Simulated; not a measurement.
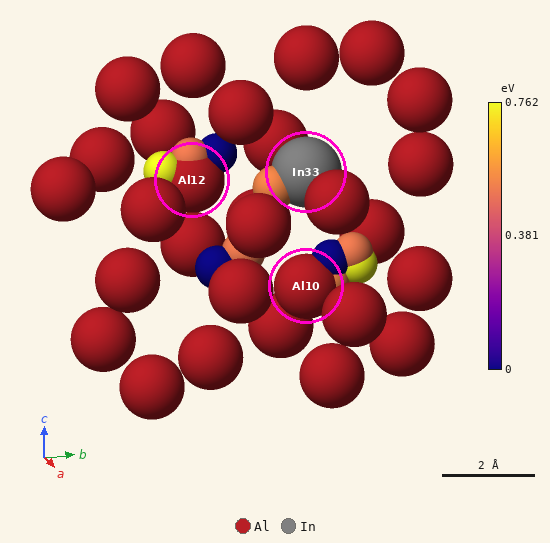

A search for the minimum-energy path of Al with an interstitial In (33 atoms in the cell) by the nudged elastic band. Images are numbered from 0 (start) to 4 (end). The start is drawn whole; smaller spheres mark the moving atoms (Al, In) in the later images, joined by lines and coloured by the energy of the image relative to the start. The picture is a spheres-only view of the atoms within 5.0 Å of the middle of the path, seen slightly off an axis. The atoms that move most are ringed.

All numbers below come from an electronic-structure code, DFT PBE, scalar-relativistic, plane waves, PAW. Run with plane-wave cutoff 420 eV; k-point mesh 2 × 2 × 2; Gaussian smearing 0.05 eV; 3 movable images; climbing image; force threshold 0.03 eV/Å; iteration limit 80; starting path by straight interpolation.

**What moves, how far, and at what cost in energy?**

The In atom travels furthest, 2.86 Å from end to end, along [0 −1 −1], on a path that bends up to 0.30 Å away from the straight line. At the highest image its nearest neighbour (Al) is 2.50 Å away, against 2.59 Å at the start, and the surrounding atoms stand up to 0.93 Å off the mean of their end positions. The two ends have nearly the same energy, and the highest point, image 2, lies 0.76 eV above the start. The band converged in 18 iterations. The largest component of the band force went from 13 to 0.0093 eV/Å. The climbing image converged on the top of the path. A check of its curvatures didn't confirm a first-order saddle.

Limits of the set-up: the k-point mesh is coarse for a cell with partly filled bands; the periodic images lie only 8.1 Å apart, so the values are limited by the cell's size.

PAW datasets: the set soft_1.

The PBE path search behind this (33 atoms in its input) took 27 min of wall time on 2 threads of Arm Neoverse V1, with a peak memory of 2 GiB. Command: `dft run input.yaml --threads 2 --pin off --max-ram 5120MiB --backend cpu --events-out ev --progress --plain --runs-dir out`. The host was shared, and the program was a development build.
